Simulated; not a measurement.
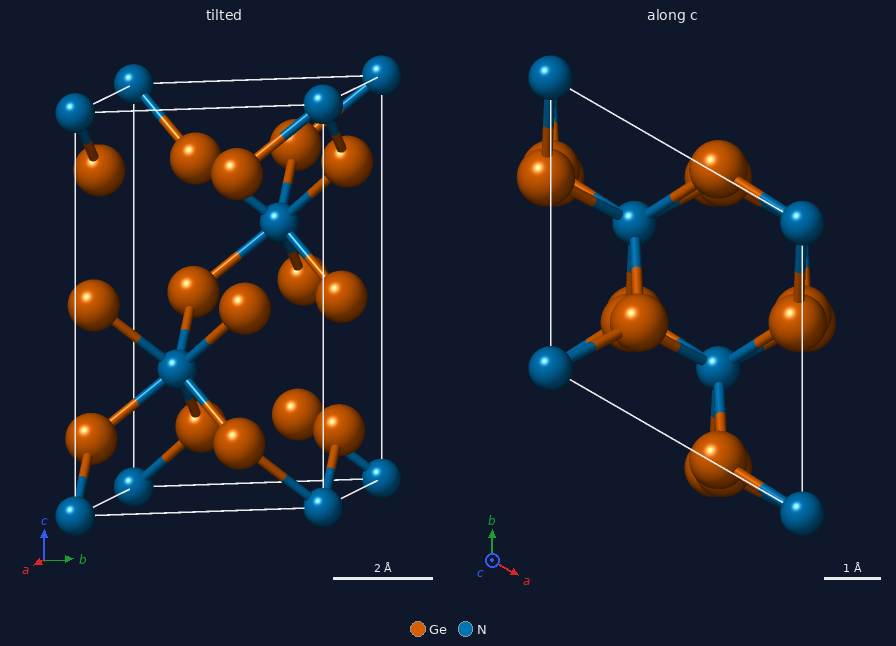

Ball-and-stick drawing of the structure, looking slightly off an axis and along the c axis. Atoms at the boundary of the conventional unit cell (the box) are drawn once for each face, edge or corner they touch. Cell: a = 5.28 Å, b = 5.28 Å, c = 8.28 Å, α = 90.00°, β = 90.00°, γ = 120.00°.

The structure comes from a structure type filled with these elements by a generator (whether the compound takes this form wasn't checked). Earlier steps of the study, as a rule a relaxation of our own, may have changed the cell and positions, so they can lie some per cent off the listed ones. It went into a calculation with the program.

State composition, symmetry and coordination.

Answer. The compound is Ge3N. It belongs to space group R32 (No. 155) and has a rhombohedral (trigonal R) lattice. One cell contains 9 Ge, 3 N, 12 atoms in all. The neighbours of Ge are two N in a bent arrangement at about 2.3 Å. Each N has six Ge in a distorted trigonal prismatic arrangement at about 2.3 Å. The bonds build a three-dimensional framework.

Theory: DFT PBE, scalar-relativistic, plane waves, PAW. Numerical settings: wavefunction cutoff 420 eV, k-points about 0.13 Å⁻¹ apart, Gaussian smearing of 0.1 eV, no spin polarisation.

Is the electronic structure metallic or gapped?

Answer. No gap: in this calculation bands cross the Fermi level.

List the Bader charges.

Answer. Ge +0.42 e; N -1.27 e.

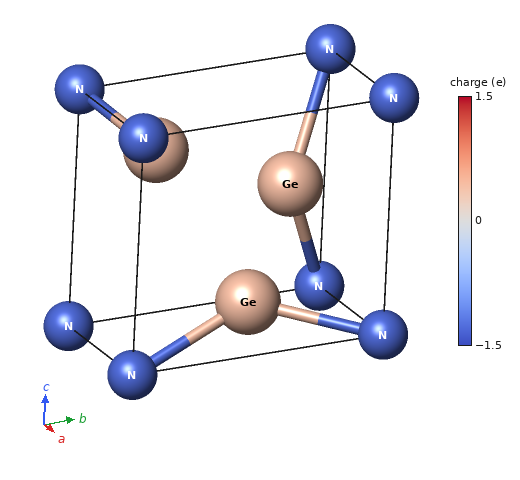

The atoms coloured by those charges. The run's cell of 4 atoms is drawn, so axes and origin can differ from the first picture.

Does this geometry sit at a stationary point of the energy?

Answer. Yes. All forces vanish to within 0.01 eV/Å. The pressure is 0.0 GPa, close to zero.

Run time: the PBE single point behind this (4 atoms in its input) took 2.1 min of wall time on one thread of Intel Xeon at 2.7 GHz, with a peak memory of 0.75 GiB. The command was `dft run input.yaml --threads 1 --pin off --max-ram 2560MiB --backend cpu --events-out ev --progress --plain --runs-dir out`. The host was shared, so the time is rough. The program was a development build.
